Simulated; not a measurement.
Geometry relaxation, with input and output: AlCu₅ (part 2 of 2)

AlCu₅ (P-62m, 6 atoms in the cell); DFT PBE, scalar-relativistic, plane waves, PAW, no spin polarisation; cutoff 420 eV, 12×12×10 k-mesh, Gaussian smearing of 0.1 eV. The structure was made by a generator, so it may or may not be a known phase.

## Output, continued
```
--- Forces (eV/Å), atoms counted from 1 ---
  atom   1  Al    -0.00000000    -0.00000000     0.00000000
  atom   2  Cu     0.00010780     0.00000000     0.00000000
  atom   3  Cu    -0.00005390     0.00009336     0.00000000
  atom   4  Cu    -0.00005390    -0.00009336     0.00000000
  atom   5  Cu     0.00000000    -0.00000000    -0.00000000
  atom   6  Cu     0.00000000     0.00000000    -0.00000000
  max |Σ_I F_I| component: 1.23e-16 eV/Å
--- Stress (GPa, compression-positive) ---
        0.014778       0.000000       0.000000
        0.000000       0.014778       0.000000
        0.000000       0.000000       0.020439
  P = ⅓ Tr σ = 0.0167 GPa (0.167 kbar)
--- Band table (eV; the first three rows and the last of 114) ---
  k-point 0: bands = ["-97.6344", "-97.6287", "-97.4985", "-97.4904", "-97.4904", "-55.0404", "-55.0404", "-55.0078", "-55.0078", "-54.9730", "-54.9462", "-54.8971", "-54.8971", "-54.8856", "-54.8745", "-54.8638", "-54.8638", "-54.8465", "-54.8073", "-54.8073", "5.2143", "10.0645", "10.7273", "10.7273", "11.1299", "11.1299", "11.1414", "11.3707", "11.5013", "11.5013", "11.7296", "11.9545", "12.2051", "12.2051", "12.2432", "12.2432", "12.3770", "12.3857", "12.3857", "12.8499", "12.8499", "12.9498", "12.9498", "13.1821", "13.2603", "13.2603", "13.3182", "16.7219", "16.8356", "16.8356", "17.0951", "17.0951", "17.4741", "18.1062", "23.4024", "23.4024", "23.6456", "23.8693", "23.8693"]
  k-point 1: bands = ["-97.6344", "-97.6287", "-97.4986", "-97.4904", "-97.4904", "-55.0405", "-55.0405", "-55.0079", "-55.0079", "-54.9717", "-54.9468", "-54.8968", "-54.8968", "-54.8875", "-54.8740", "-54.8639", "-54.8639", "-54.8459", "-54.8074", "-54.8074", "5.3000", "9.9610", "10.7422", "10.7422", "11.1497", "11.1646", "11.1646", "11.3656", "11.4996", "11.4996", "11.7207", "11.9484", "12.1197", "12.1197", "12.2924", "12.2924", "12.3519", "12.3775", "12.3775", "12.8334", "12.8334", "12.9893", "12.9925", "12.9925", "13.1911", "13.2281", "13.2281", "16.8165", "16.9298", "16.9298", "17.1107", "17.1107", "18.0705", "18.1560", "22.6405", "22.6405", "22.9859", "23.6725", "23.6725"]
  k-point 2: bands = ["-97.6344", "-97.6287", "-97.4986", "-97.4904", "-97.4904", "-55.0410", "-55.0410", "-55.0080", "-55.0080", "-54.9678", "-54.9484", "-54.8960", "-54.8960", "-54.8922", "-54.8731", "-54.8640", "-54.8640", "-54.8443", "-54.8074", "-54.8074", "5.5543", "9.6010", "10.7886", "10.7886", "11.1712", "11.2501", "11.2501", "11.3505", "11.4977", "11.4977", "11.6984", "11.9337", "12.0092", "12.0092", "12.2161", "12.3009", "12.3009", "12.3582", "12.3582", "12.5299", "12.8263", "12.8263", "13.0695", "13.0695", "13.1476", "13.1476", "13.2138", "17.0550", "17.0921", "17.0921", "17.2624", "17.2624", "18.3033", "19.4770", "21.5924", "21.5924", "21.8956", "22.7979", "22.7979"]
  k-point 113: bands = ["-97.6315", "-97.6315", "-97.4932", "-97.4932", "-97.4931", "-55.0461", "-55.0255", "-55.0255", "-55.0043", "-54.9539", "-54.9539", "-54.8985", "-54.8985", "-54.8971", "-54.8776", "-54.8578", "-54.8578", "-54.8261", "-54.8261", "-54.8104", "8.8254", "9.6144", "9.8858", "9.8858", "10.3108", "10.3108", "11.3580", "11.5454", "11.5454", "11.5817", "11.5839", "11.5839", "12.1830", "12.1830", "12.2874", "12.4567", "12.4567", "12.5752", "12.6079", "12.7607", "12.7607", "13.0382", "13.0980", "13.1065", "13.1065", "13.2386", "13.4939", "13.4939", "13.6033", "13.6132", "13.6132", "21.6453", "21.6453", "22.1428", "22.7434", "22.7434", "23.2902", "26.8765", "27.8262"]
--- Relaxed structure (3 steps of the walk, 3 accepted, 1 SCFs on fresh bases) ---
  F+E_penalty+E_count = -33664.16415506 eV   max|allowed force component| = 1.078e-4 eV/Å   (the final SCF, on the basis selected at the relaxed cell)
  cell:  # Å, volume = 73.9146 Å³
    - [4.489739048086092, 2.6026419533860424e-19, 7.820602154311097e-20]
    - [-2.244869524043046, 3.8882280720055182, -3.9103010771552986e-20]
    - [7.386054222875935e-20, 2.7229511051946458e-33, 4.234063241074494]
  atoms:
    - { symbol: Al, position: [2.5863004805161695e-20, -4.649798264626072e-21, 0.5] }
    - { symbol: Cu, position: [0.6658680073396424, -4.2481529037825013e-20, 6.620384183831123e-35] }
    - { symbol: Cu, position: [1.0116549200527202e-40, 0.6658680073396424, 6.394689268473244e-35] }
    - { symbol: Cu, position: [0.33413199266035765, 0.33413199266035754, -5.830451980078546e-35] }
    - { symbol: Cu, position: [0.3333333333333333, 0.6666666666666667, 0.5] }
    - { symbol: Cu, position: [0.6666666666666667, 0.3333333333333333, 0.5] }
```

## Trajectory as extended XYZ (Å, eV, eV/Å), 4 frames, from step=1 to step=4
```
6
Lattice="4.4874 0.0000 0.0000 -2.2437 3.8862 0.0000 0.0000 0.0000 4.2381" Properties=species:S:1:pos:R:3:forces:R:3 step=1 energy=-33664.16402 pressure_GPa=0.04
Al    0.0000    0.0000    2.1190    0.0000   0.0000   0.0000
Cu    2.9907    0.0000    0.0000   -0.0214   0.0000   0.0000
Cu   -1.4953    2.5900    0.0000    0.0107  -0.0186   0.0000
Cu    0.7484    1.2962    0.0000    0.0107   0.0186   0.0000
Cu    0.0000    2.5908    2.1190    0.0000   0.0000   0.0000
Cu    2.2437    1.2954    2.1190    0.0000   0.0000   0.0000
6
Lattice="4.4885 0.0000 0.0000 -2.2442 3.8871 0.0000 0.0000 0.0000 4.2367" Properties=species:S:1:pos:R:3:forces:R:3 step=2 energy=-33664.16410 pressure_GPa=0.01
Al    0.0000    0.0000    2.1184    0.0000   0.0000   0.0000
Cu    2.9905    0.0000    0.0000   -0.0142   0.0000   0.0000
Cu   -1.4952    2.5898    0.0000    0.0071  -0.0123   0.0000
Cu    0.7490    1.2973    0.0000    0.0071   0.0123   0.0000
Cu    0.0000    2.5914    2.1184    0.0000   0.0000   0.0000
Cu    2.2442    1.2957    2.1184    0.0000   0.0000   0.0000
6
Lattice="4.4897 0.0000 0.0000 -2.2449 3.8882 0.0000 0.0000 0.0000 4.2341" Properties=species:S:1:pos:R:3:forces:R:3 step=3 energy=-33664.16415 pressure_GPa=0.02
Al    0.0000    0.0000    2.1170    0.0000   0.0000   0.0000
Cu    2.9896    0.0000    0.0000    0.0001   0.0000   0.0000
Cu   -1.4948    2.5890    0.0000    0.0000   0.0001   0.0000
Cu    0.7501    1.2992    0.0000    0.0000  -0.0001   0.0000
Cu    0.0000    2.5922    2.1170    0.0000   0.0000   0.0000
Cu    2.2449    1.2961    2.1170    0.0000   0.0000   0.0000
6
Lattice="4.4897 0.0000 0.0000 -2.2449 3.8882 0.0000 0.0000 0.0000 4.2341" Properties=species:S:1:pos:R:3:forces:R:3 step=4 energy=-33664.16415 pressure_GPa=0.02
Al    0.0000    0.0000    2.1170    0.0000   0.0000   0.0000
Cu    2.9896    0.0000    0.0000    0.0001   0.0000   0.0000
Cu   -1.4948    2.5890    0.0000   -0.0001   0.0001   0.0000
Cu    0.7501    1.2992    0.0000   -0.0001  -0.0001   0.0000
Cu    0.0000    2.5922    2.1170    0.0000   0.0000   0.0000
Cu    2.2449    1.2961    2.1170    0.0000   0.0000   0.0000
```

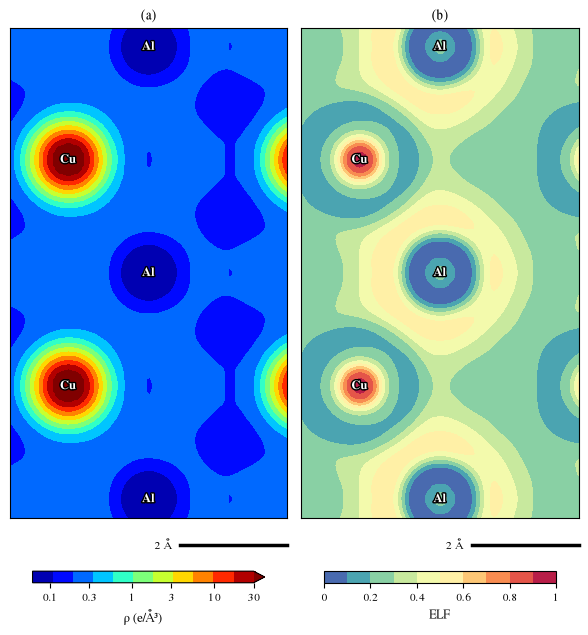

**Figure 1.** (a) valence pseudo-density; (b) electron localisation function on the (010) plane of the conventional cell. Al–Cu (2.59 Å): ρ is about 0.26 e/Å³ halfway; the ELF is about 0.40 at the midpoint, as expected for nearly free electrons, as in a simple metal. Away from the nuclei the density in this plane falls to 0.15 e/Å³ at its lowest. The strong features right at Cu lie inside the PAW spheres (semicore, d or f shells) and say nothing about bonding. The plotted fields are those of the smooth pseudo-waves, so they aren't physical inside the PAW spheres.

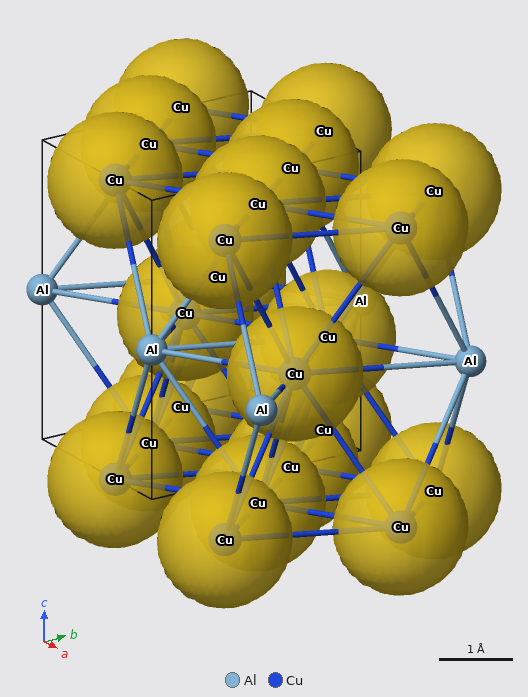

**Figure 2.** Isosurface of the valence electron density at 0.5 e/Å³ (yellow), seen slightly off an axis. Sticks mark near contacts. The outline is the cell set on symmetry axes. At this value the density breaks into separate islands; it holds about 85 % of the electrons treated as valence (semicore included). It is pinched off along the Cu–Cu (2.59 Å) and Al–Cu (2.59 Å) contacts. On the grid the lowest density along these lines, outside the cores, is 0.24 e/Å³ (Cu–Cu, 2.59 Å) and 0.23 e/Å³ (Al–Cu, 2.59 Å).

This output came from the following input.

## Input
```yaml
crystal:
  lattice:
    - [4.4873947966, 0.0, 0.0]
    - [-2.2436973983, 3.8861978907, 0.0]
    - [0.0, 0.0, 4.2380549008]
  atoms:
    - { symbol: Al, position: [0.0, 0.0, 0.5] }
    - { symbol: Cu, position: [0.6664582174, 0.0, 0.0] }
    - { symbol: Cu, position: [0.0, 0.6664582174, 0.0] }
    - { symbol: Cu, position: [0.3335417826, 0.3335417826, 0.0] }
    - { symbol: Cu, position: [0.3333333333, 0.6666666667, 0.5] }
    - { symbol: Cu, position: [0.6666666667, 0.3333333333, 0.5] }
basis:
  ecutwfc: 420
kpoints:
  mp_grid: { grid: [12, 12, 10] }
hamiltonian:
  xc: pbe
scf:
  occupations: { method: gaussian, width: 0.1 }
output:
  forces: true
  stress: true
  eigenvalues: true
  write_density: true
  write_potential: true
  elf: true
  volumetric_format: npy
relax:
  adjacent_minimum: "off"
  f_tol: 0.01
  max_steps: 80
  cell: { stress_tol: 0.05 }
```

Run as:
```bash
dft run input.yaml --threads 1 --pin off --max-ram 2560MiB --backend cpu --events-out ev --progress --plain --runs-dir out
```

## Results in brief

```csv
quantity,value
outcome,converged
space group (tolerance 0.01 Å),P-62m (189)
electrons treated,98
free energy,−33664.1642 eV
Fermi energy,15.318 eV
gap on the k-point mesh,none (metallic)
pressure,0.02 GPa
final volume,73.91 Å³
largest force (length of the vector) at the end,under 0.001 eV/Å
final cell,"a = 4.490 Å, b = 4.490 Å, c = 4.234 Å, α = 90.00°, β = 90.00°, γ = 120.00°"
hardware,"1 thread of Intel Xeon @ 2.50GHz (Skylake/Cascade Lake), 189 GiB of memory available, shared host"
wall time,7.1 min
peak memory,0.64 GiB
```
